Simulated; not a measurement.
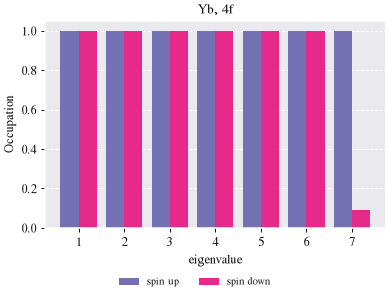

Eigenvalues of the local occupation matrix of the f shell (Löwdin-orthogonalised atomic projectors).

System: LiYbO₂, space group R-3m, 4 atoms in the cell, NaFeO2 type.

```cif
data_structure
_symmetry_space_group_name_H-M 'P 1'
_symmetry_Int_Tables_number 1
_cell_length_a 6.0873
_cell_length_b 6.0873
_cell_length_c 6.0873
_cell_angle_alpha 30.436
_cell_angle_beta 30.436
_cell_angle_gamma 30.436
_cell_volume 51.31
loop_
_atom_site_label
_atom_site_type_symbol
_atom_site_fract_x
_atom_site_fract_y
_atom_site_fract_z
_atom_site_occupancy
Li1 Li 0.50000 0.50000 0.50000 1
Yb1 Yb 0.00000 0.00000 0.00000 1
O1 O 0.26670 0.26670 0.26670 1
O2 O 0.73330 0.73330 0.73330 1
```

Method: DFT PBE+U+J, scalar-relativistic, plane waves, PAW, U = 4 eV, J = 0.9 eV on Yb f, spin-polarised, 7×7×7 k mesh.

Question: How many states of the shell are filled, counting eigenvalues over 0.6?

Answer: Counting eigenvalues over 0.6 as filled, Yb has 13 filled f states (f¹³), 7 up and 6 down; the eigenvalues sum to 13.1. The small eigenvalues come from mixing with neighbours' orbitals.

Start of the run: natural orbitals of the symmetric run, filled by rank. Such runs often end in metastable states, so this need not be the lowest one. The atoms aren't at rest in this cell (largest force 1.6 eV/Å), so the relaxed material can differ. The cell is at 8 GPa in this functional. Spin-orbit coupling is left out, which matters for Yb.

Time and hardware: the run behind this (4 atoms in its input) took 11 s (wall time) on 4 threads of Arm Neoverse N1, with a peak memory of 0.52 GiB. Launch command: `dft run input.yaml --threads 4 --pin off --max-ram 6144MiB --backend cpu --events-out ev --progress --plain --runs-dir out`. The host was shared, and the program was a development build.
